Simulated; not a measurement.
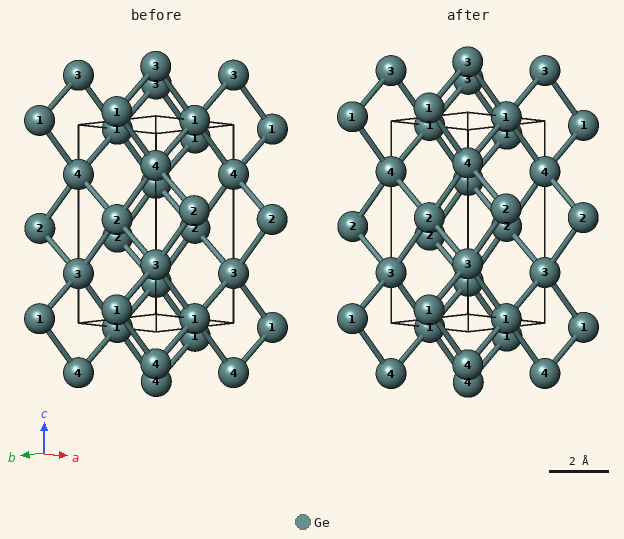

The structure of a crystal of Ge (a generated structure, set up in P4_2/mmc) before (left) and after (right) a relaxation, at one scale.

A ball-and-stick model of the cell of the calculation, seen from a free direction.

Method: DFT PBE, scalar-relativistic, plane waves, PAW.

Input file:
```yaml
crystal:
  lattice:
    - [3.7657068319, 0.0, 0.0]
    - [0.0, 3.7657068319, 0.0]
    - [0.0, 0.0, 6.8546629487]
  atoms:
    - { symbol: Ge, position: [0.5, 0.0, 0.0] }
    - { symbol: Ge, position: [0.0, 0.5, 0.5] }
    - { symbol: Ge, position: [0.0, 0.0, 0.25] }
    - { symbol: Ge, position: [0.0, 0.0, 0.75] }
basis:
  ecutwfc: 420
kpoints:
  mp_grid: { grid: [12, 12, 8] }
hamiltonian:
  xc: pbe
scf:
  occupations: { method: gaussian, width: 0.1 }
output:
  forces: true
  stress: true
  eigenvalues: true
relax:
  adjacent_minimum: "off"
  f_tol: 0.01
  max_steps: 80
  cell: { stress_tol: 0.05 }
```

Run as
```bash
dft run input.yaml --threads 1 --pin off --max-ram 2560MiB --backend cpu --events-out ev --progress --plain --runs-dir out
```

Summarise the run.

Answer. No atom moves by more than 0.005 Å relative to the cell. The volume changes by +0.2 %, with a = b 3.766 → 3.736 Å (−0.8 %), c 6.855 → 6.980 Å (+1.8 %). Among the contacts that change: Ge1–Ge3 2.546 → 2.556 Å. The space group stays P4_2/mmc (No. 131). The energy falls by 9.6 meV per cell of the calculation in 2 accepted moves (3 points after the start). All forces vanish by symmetry, so only the cell relaxes. Pressure: 0.55 GPa at the start and 0.00 GPa at the end. The SCF was repeated once at an unchanged geometry on a basis and grid sized afresh for the cell, which shifted the energy by less than 0.05 meV per cell of the calculation at most. The run took 92 s on 1 thread of Arm Neoverse V1, on a shared host, peak memory 0.58 GiB.
